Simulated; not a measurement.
# Li: geometry relaxation

System: Li (2 atoms in the cell).
Method: DFT, LDA, PAW with the program's default frozen-core files, scalar-relativistic, no spin polarisation.

Its volume is 0.52 times that of the source entry. It belongs to a series of runs on one base structure; here: shape and atoms relaxed at 0.52 of the volume. Figures and captions count atoms from 1; the log counts them from 0 in places.

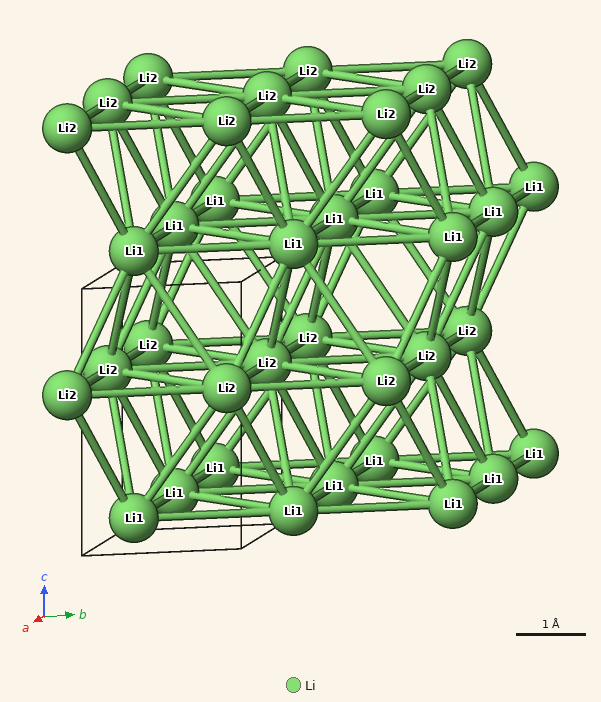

The input geometry (ball-and-stick view of the cell of the calculation, repeated 3 × 3 × 2, seen slightly off an axis; atoms are numbered from 1 in the order of the input). An atom can appear more than once, as a periodic image. Near neighbours in the periodic cell (some may lie outside the picture): Li has 12 Li at 2.41 Å.

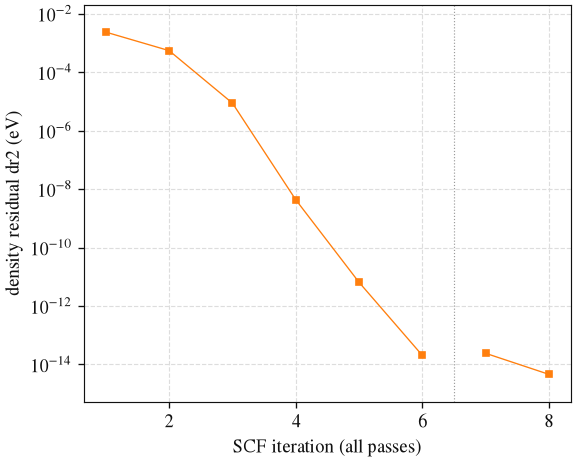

Convergence of the self-consistent field: density residual dr2 against the SCF iteration. The dotted lines part the SCF passes of the relaxation: geometry steps, rejected trials and re-solves on a re-selected basis. The passes take 6 and 2 iterations.

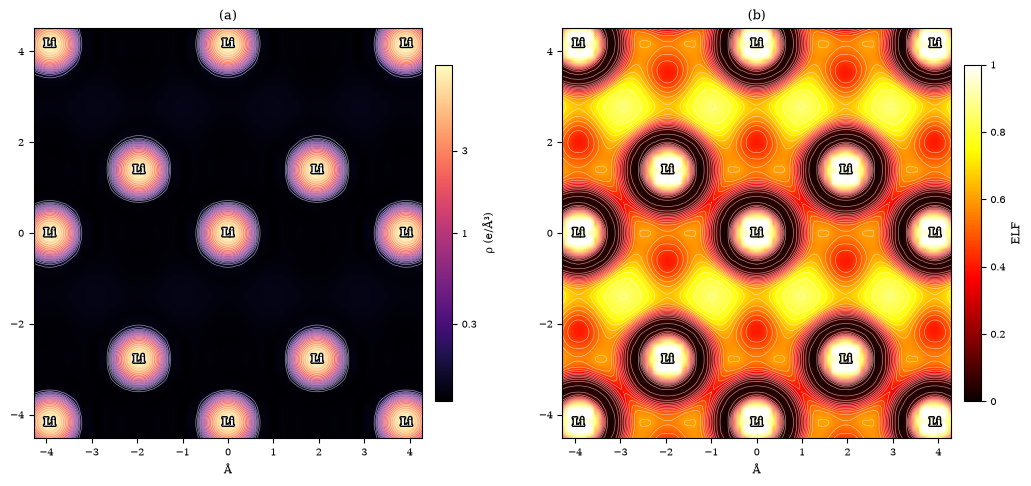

(a) valence electron density; (b) ELF on the (110) plane of the conventional cell. The section cuts through Li sites. Away from the nuclei the density in this plane falls to 0.11 e/Å³ at its lowest.The strong features right at Li lie inside the PAW spheres (semicore, d or f shells) and say nothing about bonding. In a PAW calculation such maps are meaningful between the atoms, not at the nuclei.

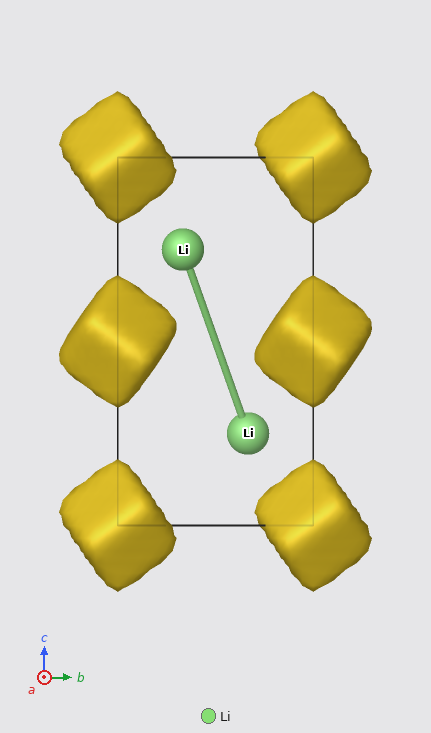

Isosurface of the electron localisation function at 0.7 (yellow), seen along the a axis. Core shells and regions of very low density are left out. Sticks mark near contacts. The outline is the cell set on symmetry axes. Along the contacts the grid gives the following. Li–Li (2.41 Å): the ELF is about 0.40 at the midpoint, which marks nearly free electrons, as in a simple metal.

These pictures come from the run below.

## The input
```yaml
crystal:
  lattice:
    - [2.4081483409, 0.0, 0.0]
    - [-1.2040741705, 2.0855176393, 0.0]
    - [0.0, 0.0, 3.927032787]
  atoms:
    - { symbol: Li, position: [0.3333333333, 0.6666666667, 0.25] }
    - { symbol: Li, position: [0.6666666667, 0.3333333333, 0.75] }
kpoints:
  mp_grid: { grid: [14, 14, 8] }
scf:
  occupations: { method: fermi_dirac, width: 0.05 }
hamiltonian:
  xc: lda
  pseudopotentials: { kind: paw }
output:
  forces: true
  stress: true
  write_density: true
  write_potential: true
  elf: true
  volumetric_format: npy
relax:
  f_tol: 0.005
  max_steps: 30
  cell: { stress_tol: 0.49, fix: [volume] }
```

Launch command:
```bash
dft run input.yaml --threads 1 --pin off --max-ram 2048MiB --backend cpu --events-out ev --progress --plain --runs-dir out
```

## Output
```
Engine: dft, aarch64-unknown-linux-gnu
Pseudopotentials: kind: paw
Pseudopotential: Li, paw, valence charge 3, recommended cutoff 420 eV (normal), Li.paw
Functional definition: SPW92
  exchange = slater_x
  correlation = pw_c
Crystal: 2 atoms, lattice volume = 19.722 Å³
Basis set: ecut = 420 eV, 379 PW (Γ)
Bands: 7, of which v1, the nominal top of the filled ones, is band 3 counted from 1 (2 counted from 0)
Symmetry: 24 space group operations
Space group: P63/mmc (ITA 194), of the structure as read, at distance tolerance 2.7e-5 Å
k-points: 120 of 1568
Non-local potential: Li, projectors of the file, l = 0: 3, l = 1: 2, l = 2: 1
PAW form: soft (Blöchl's): semilocal exchange-correlation on the pseudo side does not see the compensation charge
PAW one-centre angular grid: Li, 110 points (default); XC on 64 Gauss nodes
Initial density: superposition of atomic densities (neutral atoms: chi_scale 0, normalization atom), corrected by the library's trained network
Initial wavefunctions: pseudopotential atomic-orbital guess
Functional: x = slater, c = lda
SCF iter   1: F=—  HF=-402.268465 eV  |F-HF|=—  |Δ(HF+E_count)|=         —  Δρ=6.47e-3  dr2=2.34e-3  ethr=1.77e-3  ⟨swp⟩=4.0  Hψ=5970  notcnv=0
preconditioner: auto → none  [metal: Δε(μ)=0.100 eV  Ē_g=9.667 eV  σ=0.050 eV  W_gap=0.46  n_scr=2 (ndim 8)  ℏωp=11.8 eV  f_vac=0.000  D(μ)=0.63/eV (n_scr^D=2)  sad-step TF]
SCF iter   2: F=—  HF=-402.260275 eV  |F-HF|=—  |Δ(HF+E_count)|=   8.19e-3  Δρ=2.98e-3  dr2=5.44e-4  ethr=3.89e-5  ⟨swp⟩=2.0  Hψ=2556  notcnv=0  defer=6
SCF iter   3: F=—  HF=-402.258802 eV  |F-HF|=—  |Δ(HF+E_count)|=   1.47e-3  Δρ=2.80e-4  dr2=8.70e-6  ethr=9.07e-6  ⟨swp⟩=2.0  Hψ=1536  notcnv=0  defer=6
SCF iter   4: F=—  HF=-402.258806 eV  |F-HF|=—  |Δ(HF+E_count)|=   4.18e-6  Δρ=5.17e-6  dr2=4.31e-9  ethr=1.45e-7  ⟨swp⟩=1.0  Hψ=834  notcnv=0  defer=6
iter 5 did not close the SCF: its close was put off for the readings that it lacked (scf_convergence_deferred on its scf_iter line)
SCF iter   5: F=-402.258806 eV  HF=-402.258806 eV  |F-HF|=1.92e-11  |Δ(HF+E_count)|=   1.47e-9  Δρ=2.47e-7  dr2=6.44e-12  ethr=7.18e-11  ⟨swp⟩=2.3  Hψ=1110  notcnv=0  defer=6
SCF iter   6: F=-402.258806 eV  HF=-402.258806 eV  |F-HF|=5.68e-14  |Δ(HF+E_count)|=  1.52e-11  Δρ=1.16e-8  dr2=2.03e-14  ethr=1.00e-12  ⟨swp⟩=2.8  Hψ=2793  notcnv=0
SCF 1 converged in 6 iterations: F = -402.258806 eV  dr2 = 2.03e-14
  greatest PAW one-centre occupation: 1.000 electrons in one spin orbital (limit 2), on the Li atom at site 1 (counted from 0), in its partial waves of l = 0
relax step   1: F+E_penalty+E_count = -402.25880650 eV  Δ(F+E_penalty+E_count) = +0.000e0 eV  max|allowed force component| = 9.483e-17 eV/Å  Δτ_max = 0.0000 Å  P = +29.612 GPa  Ω = 19.722 Å³  fix = [volume]  reactions: volume +29.612 GPa  (6 SCF iters, accepted)
Initial density: handed on by an earlier stage of this run
Initial wavefunctions: pseudopotential atomic-orbital guess (no wavefunctions were taken with the density)
iter 1 solved again at ethr=2.14e-10 eV; its pass at ethr=3.10e-3 eV (dr2=1.29e-8 eV) is discarded
SCF iter   1: F=—  HF=-402.258806 eV  |F-HF|=—  |Δ(HF+E_count)|=         —  Δρ=1.26e-8  dr2=2.40e-14  ethr=2.14e-10  ⟨swp⟩=3.2  Hψ=8579  notcnv=0
preconditioner: auto → none  [metal: Δε(μ)=0.110 eV  Ē_g=9.669 eV  σ=0.050 eV  W_gap=0.49  n_scr=2 (ndim 8)  ℏωp=11.8 eV  f_vac=0.000  D(μ)=0.63/eV (n_scr^D=2)]
SCF iter   2: F=-402.258806 eV  HF=-402.258806 eV  |F-HF|=5.68e-14  |Δ(HF+E_count)|=  5.12e-12  Δρ=5.52e-9  dr2=4.57e-15  ethr=1.00e-12  ⟨swp⟩=4.7  Hψ=3564  notcnv=0
SCF 2 converged in 2 iterations: F = -402.258806 eV  dr2 = 4.57e-15
relax step   2: F+E_penalty+E_count = -402.25880650 eV  Δ(F+E_penalty+E_count) = +5.684e-14 eV  max|allowed force component| = 9.252e-17 eV/Å  Δτ_max = 0.0000 Å  P = +29.612 GPa  Ω = 19.722 Å³  fix = [volume]  reactions: volume +29.612 GPa  stress off target by 1.22e-1 GPa on what of the cell is left free  SCF on the basis re-selected at this cell (its energy is not comparable with the rows above)  (2 SCF iters)
basis re-selected at this cell: Δ(F+E_penalty+E_count) = +5.684e-14 eV, ΔP = +0.000 GPa vs the last step (what re-selecting the basis moved, of the pressure what is left beyond the Pulay correction that the steps carried, after the strain that the cell walked since its last selection, with what the two solves' SCF thresholds leave and, on support functions, any second-order correction that the steps lacked; it is no measure of the basis error at this ecutwfc). This SCF's stress stands 1.22e-1 GPa from its target on what of the cell is left free (relax.cell.stress_tol is 4.90e-1 GPa) and its largest allowed force component is 9.25e-17 eV/Å (relax.f_tol is 5.00e-3 eV/Å): within both
SCF converged after 2 iterations
Free energy (F): -402.258806 eV
Harris-Foulkes:  -402.258806 eV  (|F-HF|=5.68e-14)
Internal energy: -402.253277 eV  (E = F + TS)
E sigma→0 (E₀):  -402.256042 eV
Entropy (-TS):   -0.005529 eV (-2.765 meV/atom)
Fermi energy:    4.012007 eV
--- Per-component energies (eV) ---
  E_band       = -157.187164
  E_kinetic    = 49.316271
  E_local      = -215.043338  (includes V_loc(G=0)·N_el)
  E_nonlocal   = -65.117890
  E_hartree    = 62.885768
  E_xc         = -22.500892
  E_vxc        = -29.337473  (∫ρ·V_xc dr)
  E_paw        = -37.248834  (= ΣΔE_a)
  E_vpaw       = -22.776251  (= ΣTr[D̂ρ^β])
  E_aug_tail   = -0.000020  (compensation charges beyond the density's cutoff)
  E_ewald      = -174.544343
  E_smearing   = -0.005529  (= −TS)
  E_closure    = -0.000000  (closes the sum)
  Σ components = -402.258806   (vs F -402.258806, Δ=0.00e0)
--- Forces (eV/Å), atoms counted from 1 ---
  atom   1  Li    -0.00000000     0.00000000    -0.00000000
  atom   2  Li     0.00000000    -0.00000000     0.00000000
  max |Σ_I F_I| component: 9.25e-18 eV/Å
--- Stress (GPa, compression-positive) ---
       29.551457      -0.000000      -0.000000
       -0.000000      29.551457      -0.000000
       -0.000000      -0.000000      29.734347
  P = ⅓ Tr σ = 29.6124 GPa (296.124 kbar)
--- Band table (eV; the first three rows and the last of 120) ---
  k-point 0: bands = ["-40.7824", "-40.5247", "0.1004", "3.5346", "10.4573", "24.1700", "24.1700"]
  k-point 1: bands = ["-40.7727", "-40.5346", "0.1703", "3.2476", "11.0342", "24.2863", "24.2863"]
  k-point 2: bands = ["-40.7450", "-40.5628", "0.3817", "2.5965", "12.5485", "23.1689", "24.6239"]
  k-point 119: bands = ["-40.4680", "-40.4680", "6.6841", "6.6841", "8.4614", "8.4614", "16.0423"]
--- Relaxed structure (1 steps of the walk, 1 accepted, 1 SCFs on fresh bases) ---
  F+E_penalty+E_count = -402.25880650 eV   max|allowed force component| = 9.252e-17 eV/Å   (the final SCF, on the basis selected at the relaxed cell)
  cell:  # Å, volume = 19.7225 Å³
    - [2.408148340899568, 2.8867470949478093e-11, 0.0]
    - [-1.204074170474784, 2.0855176392859405, 0.0]
    - [0.0, 0.0, 3.927032787]
  atoms:
    - { symbol: Li, position: [0.3333333333333333, 0.6666666666666665, 0.25] }
    - { symbol: Li, position: [0.6666666666666666, 0.3333333333333332, 0.75] }
```

## File rho_z.tsv
```
# z_ang	rho[e/angstrom^3]
# format = dft-planar-average/11
# lattice	2.408148341	0.000000000	0.000000000
# lattice	-1.204074170	2.085517639	0.000000000
# lattice	0.000000000	0.000000000	3.927032787
# sites	2
# site	3	-0.000000000	1.390345093	0.981758197
# site	3	1.204074170	0.695172546	2.945274590
0.000000	1.161747e-1
0.145446	1.164623e-1
0.290891	1.187932e-1
0.436337	1.420966e-1
0.581783	2.498523e-1
0.727228	4.726576e-1
0.872674	7.015592e-1
1.018120	7.602984e-1
1.163565	5.980086e-1
1.309011	3.501861e-1
1.454457	1.809396e-1
1.599902	1.247552e-1
1.745348	1.170666e-1
1.890794	1.162245e-1
2.036239	1.162245e-1
2.181685	1.170666e-1
2.327131	1.247552e-1
2.472576	1.809396e-1
2.618022	3.501861e-1
2.763468	5.980086e-1
2.908913	7.602984e-1
3.054359	7.015592e-1
3.199804	4.726576e-1
3.345250	2.498523e-1
3.490696	1.420966e-1
3.636141	1.187932e-1
3.781587	1.164623e-1
```

## Trajectory as extended XYZ (Å, eV, eV/Å), 2 frames, from step=1 to step=2
```
2
Lattice="2.4081 0.0000 0.0000 -1.2041 2.0855 0.0000 0.0000 0.0000 3.9270" Properties=species:S:1:pos:R:3:forces:R:3 step=1 energy=-402.25881 pressure_GPa=29.61
Li    0.0000    1.3903    0.9818    0.0000   0.0000   0.0000
Li    1.2041    0.6952    2.9453    0.0000   0.0000   0.0000
2
Lattice="2.4081 0.0000 0.0000 -1.2041 2.0855 0.0000 0.0000 0.0000 3.9270" Properties=species:S:1:pos:R:3:forces:R:3 step=2 energy=-402.25881 pressure_GPa=29.61
Li    0.0000    1.3903    0.9818    0.0000   0.0000   0.0000
Li    1.2041    0.6952    2.9453    0.0000   0.0000   0.0000
```

## Summary

- outcome: converged
- space group (tolerance 0.01 Å): P6₃/mmc (194)
- electrons treated: 6
- free energy: −402.2588 eV
- Fermi energy: 4.012 eV
- pressure: 29.61 GPa
- final volume: 19.72 Å³
- largest force (length of the vector) at the end: under 0.001 eV/Å
- final cell: a = 2.408 Å, b = 2.408 Å, c = 3.927 Å, α = 90.00°, β = 90.00°, γ = 120.00°
- hardware: 1 thread of Arm Neoverse V2, 112 GiB of memory available, shared host
- wall time: 1.9 s
- peak memory: 0.28 GiB

## Notes

The cell is under a pressure of 30 GPa at this level, so it is not at its equilibrium volume.
